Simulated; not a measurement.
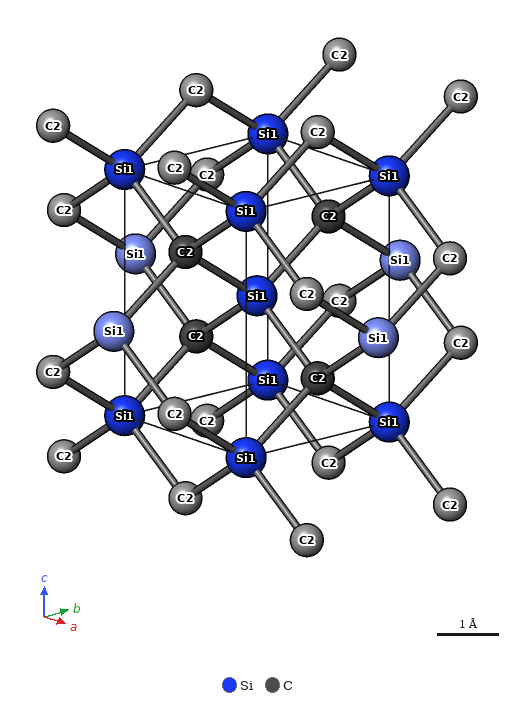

*The structure as given in the input (ball-and-stick view of the cell 2 times as large as that of the calculation, set on its symmetry axes, seen at an oblique angle; neighbours outside the cell are drawn fainter; atoms are numbered from 1 in the order of the input).*

## Geometry relaxation of SiC

- system: SiC (I-4m2, 2 atoms in the cell)
- method: DFT, PBE, plane-wave PAW, default files, scalar-relativistic, frozen cores, no spin polarisation

It belongs to a series of runs on one base structure; here: z stretched by -3 %, ions relaxed. Figures and captions count atoms from 1; the log counts them from 0 in places.

Input:
```yaml
crystal:
  lattice:
    - [0.0, 2.179, 2.11363]
    - [2.179, 0.0, 2.11363]
    - [2.179, 2.179, 0.0]
  atoms:
    - { symbol: Si, position: [0.0, 0.0, 0.0] }
    - { symbol: C, position: [0.25, 0.25, 0.25] }
kpoints:
  mp_grid: { grid: [17, 17, 17] }
scf:
  occupations: { method: fermi_dirac, width: 0.02 }
hamiltonian:
  xc: pbe
  pseudopotentials: { kind: paw, frozen_core: stored }
output:
  forces: true
  stress: true
  populations: true
  efg: {}
  write_density: true
  write_potential: true
  elf: true
  volumetric_format: npy
relax:
  f_tol: 0.02
  max_steps: 60
```

Run as:
```bash
dft run input.yaml --threads 1 --pin off --max-ram 3072MiB --backend cpu --events-out ev --progress --plain --runs-dir out
```

The program's output:
```
Warning: output.stress: scf.convergence.dr2_threshold = 1e-7 eV (the SCF's general default) is looser than the 2e-10 eV advised for a printed stress (1e-10 eV for each atom of the cell: 2). What an SCF threshold leaves in a stress goes as its square root, and in the free energy as the threshold itself, and one threshold admits the most on a small cell: of the crystals measured, under no hybrid functional and no lock of the moments, on runs that ended without the residual-converged pass, on stresses that held no estimate of that error, the worst erred by over 100 MPa in a component at 1e-7 eV an atom and by under 5 at 1e-10. Every solve of this run answers to scf.convergence.dr2_threshold, and the tensor of one is reported: a single SCF on the reported geometry and on this run's grids (its basis.xc_grid and basis.ecutrho_ratio typed), with scf.convergence.dr2_threshold at 2e-10 eV or tighter, prints it and tightens no other solve. Else set scf.convergence.dr2_threshold to 2e-10 eV or tighter. The threshold is an SCF's pass mark: one that does not reach it within its budget of iterations ends unconverged, or closes short of it on a stop that the run arms, and scf.convergence.dr2_threshold's page says what that costs each kind of run
Engine: dft, x86_64-unknown-linux-gnu
Pseudopotentials: kind: paw
Pseudopotential: Si, paw, valence charge 4, recommended cutoff 420 eV (normal), Si.paw
Pseudopotential: C, paw, valence charge 4, recommended cutoff 420 eV (normal), C.paw
Functional definition: PBE
  parameter kappa = 0.804
  parameter beta = 0.06672455060314922
  exchange = pbe_x(kappa = kappa, mu = beta*pi^2/3)
  correlation = pbe_c(beta = beta)
Crystal: 2 atoms, lattice volume = 20.071 Å³
Basis set: ecut = 420 eV, 395 PW (Γ), exchange–correlation on 48×48×48 points (8 copies of the dense FFT grid, shifted against one another)
Bands: 8, of which v1, the nominal top of the filled ones, is band 4 counted from 1 (3 counted from 0)
Symmetry: 8 space group operations
Space group: I-4m2 (ITA 119), of the structure as read, at distance tolerance 2.7e-5 Å
k-points: 405 of 4913 (time reversal used)
Non-local potential: Si, projectors of the file, l = 0: 2, l = 1: 2, l = 2: 2
Non-local potential: C, projectors of the file, l = 0: 2, l = 1: 2, l = 2: 1
PAW form: soft (Blöchl's): semilocal exchange-correlation on the pseudo side does not see the compensation charge
PAW one-centre angular grid: Si, 110 points (default); XC on 64 Gauss nodes
PAW one-centre angular grid: C, 110 points (default); XC on 64 Gauss nodes
Initial density: superposition of atomic densities (neutral atoms: chi_scale 0, normalization atom), corrected by the library's trained network
Initial wavefunctions: pseudopotential atomic-orbital guess
Functional: x = pbe(κ = 0.804, μ = 0.2195149727645171), c = pbe(β = 0.06672455060314922)
SCF iter   1: F=—  HF=-887.121085 eV  |F-HF|=—  |Δ(HF+E_count)|=         —  Δρ=2.07e-3  dr2=7.68e-4  ethr=1.77e-3  ⟨swp⟩=6.1  Hψ=27478  notcnv=0
preconditioner: auto → none  [insulator: Δε(μ)=1.044 eV  Ē_g=14.315 eV  σ=0.020 eV  W_gap=1.00  n_scr=0 (ndim 8)  ℏωp=23.4 eV  f_vac=0.000  D(μ)=0.00/eV (n_scr^D=0)  ε∞_Penn≈3.7]
SCF iter   2: F=—  HF=-887.121134 eV  |F-HF|=—  |Δ(HF+E_count)|=   4.98e-5  Δρ=7.92e-4  dr2=6.76e-5  ethr=9.60e-6  ⟨swp⟩=2.3  Hψ=8886  notcnv=0
SCF iter   3: F=—  HF=-887.121157 eV  |F-HF|=—  |Δ(HF+E_count)|=   2.26e-5  Δρ=3.67e-4  dr2=7.38e-6  ethr=8.45e-7  ⟨swp⟩=2.6  Hψ=4842  notcnv=0
SCF iter   4: F=—  HF=-887.121179 eV  |F-HF|=—  |Δ(HF+E_count)|=   2.19e-5  Δρ=5.25e-5  dr2=2.81e-7  ethr=9.23e-8  ⟨swp⟩=2.2  Hψ=4678  notcnv=0
iter 5 did not close the SCF: its close was put off for the readings that it lacked (scf_convergence_deferred on its scf_iter line)
SCF iter   5: F=-887.121179 eV  HF=-887.121179 eV  |F-HF|=5.01e-10  |Δ(HF+E_count)|=   4.63e-7  Δρ=4.17e-6  dr2=3.30e-9  ethr=3.52e-9  ⟨swp⟩=2.0  Hψ=4852  notcnv=0
SCF iter   6: F=-887.121179 eV  HF=-887.121179 eV  |F-HF|=2.73e-11  |Δ(HF+E_count)|=  7.88e-10  Δρ=7.91e-7  dr2=1.26e-10  ethr=4.12e-11  ⟨swp⟩=4.4  Hψ=15152  notcnv=0
SCF 1 converged in 6 iterations: F = -887.121179 eV  dr2 = 1.26e-10
  greatest PAW one-centre occupation: 0.649 electrons in one spin orbital (limit 2), on the C atom at site 1 (counted from 0), in its partial waves of l = 0
relax step   1: F+E_penalty+E_count = -887.12117935 eV  Δ(F+E_penalty+E_count) = +0.000e0 eV  max|allowed force component| = 1.943e-16 eV/Å  Δτ_max = 0.0000 Å  (6 SCF iters, accepted)
```

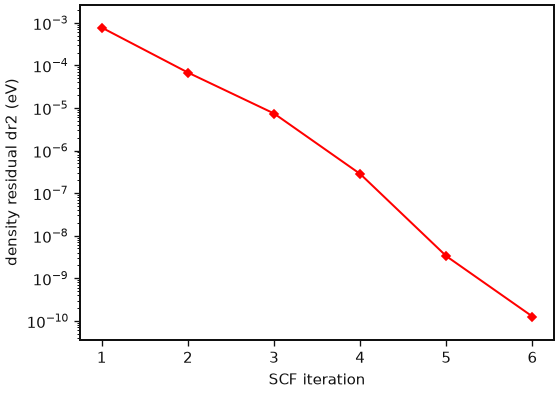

*Convergence of the self-consistent field: density residual dr2 against the SCF iteration.*

The residual falls at every step.

```
NSCF: frozen V_eff on 405 k-points
the band table was solved once a step of the walk had ended and its energy, with any forces and stress, was formed, with the checks that follow a solve (25514 applications of the Hamiltonian). They found nothing against the state; the energy, forces and stress were not computed again (output.eigenvalues in the input reference)
SCF converged after 6 iterations
Free energy (F): -887.121179 eV
Harris-Foulkes:  -887.121179 eV  (|F-HF|=2.73e-11)
Internal energy: -887.121179 eV  (E = F + TS)
E sigma→0 (E₀):  -887.121179 eV
Fermi energy:    10.528584 eV
--- Per-component energies (eV) ---
  E_band       = 31.183087
  E_kinetic    = 137.383252
  E_local      = -102.465130  (includes V_loc(G=0)·N_el)
  E_nonlocal   = 52.241111
  E_hartree    = 31.732504
  E_xc         = -106.047750
  E_vxc        = -110.078175  (∫ρ·V_xc dr)
  E_paw        = -612.234457  (= ΣΔE_a)
  E_vpaw       = -9.362902  (= ΣTr[D̂ρ^β])
  E_aug_tail   = 0.000014  (compensation charges beyond the density's cutoff)
  E_ewald      = -287.730724
  E_smearing   = -0.000000  (= −TS)
  E_closure    = 0.000000  (closes the sum)
  Σ components = -887.121179   (vs F -887.121179, Δ=0.00e0)
--- Forces (eV/Å), atoms counted from 1 ---
  atom   1  Si     0.00000000    -0.00000000    -0.00000000
  atom   2  C     -0.00000000    -0.00000000    -0.00000000
  max |Σ_I F_I| component: 1.11e-16 eV/Å
--- Stress (GPa, compression-positive) ---
        8.028074       0.000000       0.000000
       -0.000000       8.028074       0.000000
        0.000000       0.000000      15.344741
  P = ⅓ Tr σ = 10.4670 GPa (104.670 kbar)
--- PAW observables at the nuclei: V_zz in 10²¹ V/m², potentials from the cell's mean, atoms counted from 1 ---
  atom   1  Si V_zz =    +0.344481   η = 0.0000   by run symmetry: allowed
            electrostatic potential = -1362.754641 V   contact ρ = none
  atom   2  C  V_zz =    -0.211379   η = 0.0000   by run symmetry: allowed
            electrostatic potential = -419.265996 V   contact ρ = none
--- Band table (eV; the first three rows and the last of 405) ---
  k-point 0: bands = ["-5.7766", "9.8049", "9.8049", "10.0038", "16.4337", "17.3434", "17.4235", "17.4235"]
  k-point 1: bands = ["-5.7072", "9.4732", "9.7510", "9.9123", "16.5820", "17.3892", "17.5124", "17.5323"]
  k-point 2: bands = ["-5.4998", "8.5212", "9.6042", "9.7795", "16.6286", "17.6654", "17.7220", "17.9368"]
  k-point 404: bands = ["-0.4359", "2.2691", "6.1291", "6.4387", "11.2311", "14.1628", "23.9774", "24.0449"]
--- Relaxed structure (1 steps of the walk, 1 accepted, 0 SCFs on fresh bases) ---
  F+E_penalty+E_count = -887.12117935 eV   max|allowed force component| = 1.943e-16 eV/Å
  atoms:
    - { symbol: Si, position: [0.0, 0.0, 0.0] }
    - { symbol: C, position: [0.24999999999999997, 0.24999999999999997, 0.25] }
--- Löwdin populations: 2 sites ---
  site symbol       q [e]
     0     Si      2.9252
     1      C      4.9966
  spilling = 0.009778 (of n_electrons = 8.000000)
```

File populations.tsv:
```
# site	symbol	l	j	q
# orbitals = lowdin
# n_electrons = 8.000000
# spilling = 0.009778
0	Si	0_3S	-	0.890749
0	Si	1_3P	-	2.034459
1	C	0_2S	-	1.149209
1	C	1_2P	-	3.847361
```

File rho_z.tsv:
```
# z_ang	rho[e/angstrom^3]
# format = dft-planar-average/11
# lattice	0.000000000	2.179000000	2.113630000
# lattice	2.179000000	0.000000000	2.113630000
# lattice	2.179000000	2.179000000	0.000000000
# sites	2
# site	14	0.000000000	0.000000000	0.000000000
# site	6	1.089500000	1.089500000	1.056815000
0.000000	4.247210e-1
0.128399	4.928138e-1
0.256798	5.572691e-1
0.385196	6.085952e-1
0.513595	6.384753e-1
0.641994	6.428811e-1
0.770393	6.237226e-1
0.898792	5.869488e-1
1.027190	5.387741e-1
1.155589	4.838853e-1
1.283988	4.264594e-1
1.412387	3.711784e-1
1.540786	3.224771e-1
1.669184	2.832713e-1
1.797583	2.545399e-1
1.925982	2.355999e-1
2.054381	2.247202e-1
2.182780	2.200732e-1
2.311179	2.207666e-1
2.439577	2.275218e-1
2.567976	2.426076e-1
2.696375	2.688883e-1
2.824774	3.084390e-1
2.953173	3.613145e-1
```

File v_z.tsv:
```
# z_ang	v_es[eV]	v_tot[eV]
# format = dft-planar-average/11
# xc	pbe
# density_cutoff_ev	1680
# datasets	Si=:simpson_from_first_knot:soft	C=:simpson_from_first_knot:soft
# lattice	0.000000000	2.179000000	2.113630000
# lattice	2.179000000	0.000000000	2.113630000
# lattice	2.179000000	2.179000000	0.000000000
# sites	2
# site	14	0.000000000	0.000000000	0.000000000
# site	6	1.089500000	1.089500000	1.056815000
0.000000	-4.300501e0	-1.748571e1
0.128399	-5.130910e0	-1.871136e1
0.256798	-5.759737e0	-1.956175e1
0.385196	-6.003313e0	-1.983976e1
0.513595	-5.714987e0	-1.939417e1
0.641994	-4.781663e0	-1.815792e1
0.770393	-3.150465e0	-1.616395e1
0.898792	-9.494523e-1	-1.359255e1
1.027190	1.519377e0	-1.071074e1
1.155589	4.004700e0	-7.729294e0
1.283988	6.382528e0	-4.809443e0
1.412387	8.431127e0	-2.222025e0
1.540786	9.861331e0	-2.905028e-1
1.669184	1.053671e1	7.892246e-1
1.797583	1.057045e1	1.101798e0
1.925982	1.011494e1	8.078757e-1
2.054381	9.179569e0	-9.646494e-2
2.182780	7.688244e0	-1.667057e0
2.311179	5.717190e0	-3.806691e0
2.439577	3.525939e0	-6.353979e0
2.567976	1.376945e0	-9.114963e0
2.696375	-5.440510e-1	-1.178083e1
2.824774	-2.131371e0	-1.409822e1
2.953173	-3.346724e0	-1.597791e1
```

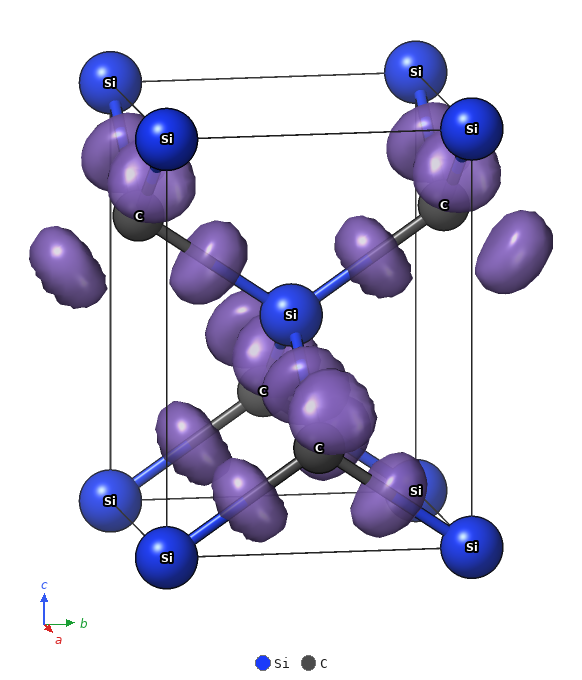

*Isosurface of the ELF at 0.85 (purple), seen slightly off an axis. Only the valence region is drawn (cores and ρ < 0.01 e/Å³ removed). Sticks mark near contacts. The outline is the cell set on symmetry axes.*

Values along some short contacts: Si–C (1.87 Å): the ELF peaks at about 0.95 between the atoms, as expected for localised, shared-pair bonding. The fields are those of the smooth PAW valence density.

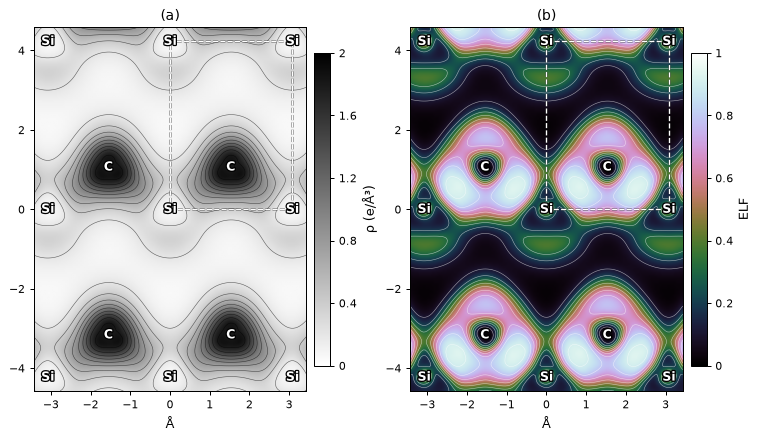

*(a) valence charge density (pseudo); (b) electron localisation function on the (100) plane of the conventional cell.*

Atoms in the plane: Si and C. Si–C (1.87 Å): ρ at the midpoint is about 0.91 e/Å³; the ELF peaks at about 0.95 between the atoms, which marks a shared electron pair. Away from the nuclei the density in this plane falls to 0.05 e/Å³ at its lowest.

Key numbers:

| quantity | value |
| --- | --- |
| outcome | converged |
| space group (tolerance 0.01 Å) | I-4m2 (119) |
| electrons treated | 8 |
| free energy | −887.1212 eV |
| Fermi energy | 10.529 eV |
| gap on the k-point mesh | 1.06 eV |
| pressure | 10.47 GPa |
| final volume | 20.07 Å³ |
| field gradient V_zz (10²¹ V/m²) | Si 0.34, C −0.21 |
| largest force (length of the vector), held atoms and coordinates included | under 0.001 eV/Å |
| hardware | 1 thread of Intel Xeon @ 2.50GHz (Skylake/Cascade Lake), 189 GiB of memory available, shared host |
| wall time | 24 s |
| peak memory | 0.44 GiB |

Notes:

The input already met the tolerances, so nothing moved. The program warns: the SCF threshold is looser than advised for the printed stress.

Remarks:

The program warns: the SCF threshold is looser than advised for the printed stress.
